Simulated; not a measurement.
Structure (in its standard cell), the end point of a relaxation with DFT PBE, scalar-relativistic, plane waves, PAW:

```
Th N
1.0
     3.87870    0.00000    0.00000
    -1.93935    3.35905    0.00000
     0.00000    0.00000   27.48080
Th N
9 12
Cartesian
  0.0000 0.0000 0.0000
  0.0000 2.2394 24.4175
  0.0000 0.0000 21.3838
  1.9393 1.1197 9.1603
  0.0000 0.0000 6.0970
  1.9393 1.1197 3.0633
  0.0000 2.2394 18.3205
  1.9393 1.1197 15.2572
  0.0000 2.2394 12.2236
  0.0000 2.2394 21.9635
  0.0000 0.0000 23.8378
  1.9393 1.1197 19.5186
  1.9393 1.1197 26.2827
  0.0000 0.0000 3.6430
  1.9393 1.1197 5.5173
  0.0000 2.2394 1.1981
  0.0000 2.2394 7.9622
  1.9393 1.1197 12.8033
  0.0000 2.2394 14.6775
  0.0000 0.0000 10.3583
  0.0000 0.0000 17.1225
```

> What does the kinematic electron diffraction pattern along [101] look like at 80 kV (B = 0.5 Å²)?

The spots form an oblique net (close to centred rectangular) whose two shortest vectors correspond to d = 3.33 Å and 1.27 Å, 79.5° apart. They are -1 1 1 and 1 2 -1. The pattern has symmetry 2. The lattice centring (R) removes all reflections that break −h + k + l = 3n; reflections such as 3 -3 -3, 3 0 -3 are allowed by the space group alone, but for these atoms absent or too weak to see.

Strongest reflections with d > 0.80 Å, one of each family (|F|² from tabulated Gaussian fits of the electron scattering factors, times a small damping for the curvature of the Ewald sphere):

```json
{"hkl": "1 -1 -1", "d (Å)": "3.334", "I (strongest = 100)": "100"}
{"hkl": "0 3 0", "d (Å)": "1.120", "I (strongest = 100)": "70"}
{"hkl": "1 2 -1", "d (Å)": "1.268", "I (strongest = 100)": "14"}
{"hkl": "2 -2 -2", "d (Å)": "1.667", "I (strongest = 100)": "12"}
{"hkl": "4 -1 -4", "d (Å)": "0.923", "I (strongest = 100)": "12"}
{"hkl": "4 -4 -4", "d (Å)": "0.834", "I (strongest = 100)": "8"}
```

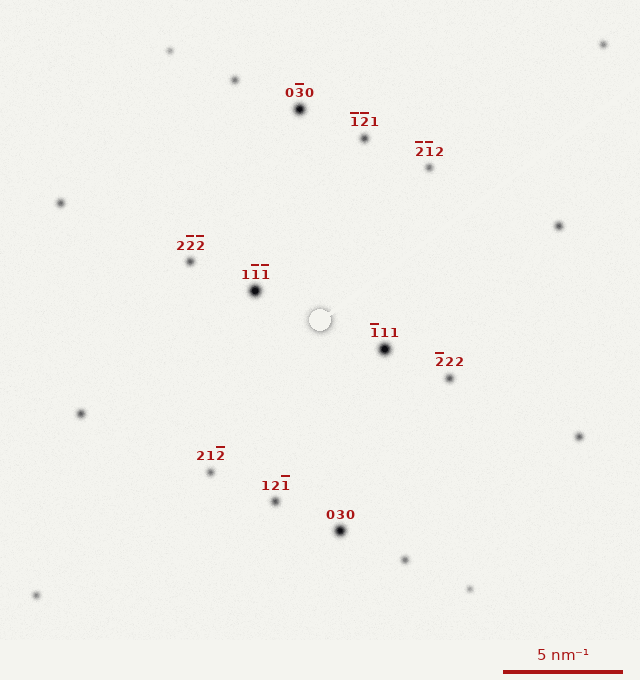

Calculated pattern, seen from the source side with [101] pointing towards the source.

Cost: a run of the PBE elastic-constant calculation behind this (7 atoms in its input) took 5.3 min of wall time on 4 threads of Arm Neoverse V2. Command: `dft run input.yaml --threads 4 --pin off --max-ram 6144MiB --backend cpu --events-out ev --progress --plain --runs-dir out`. The host was shared, and the program was a development build.
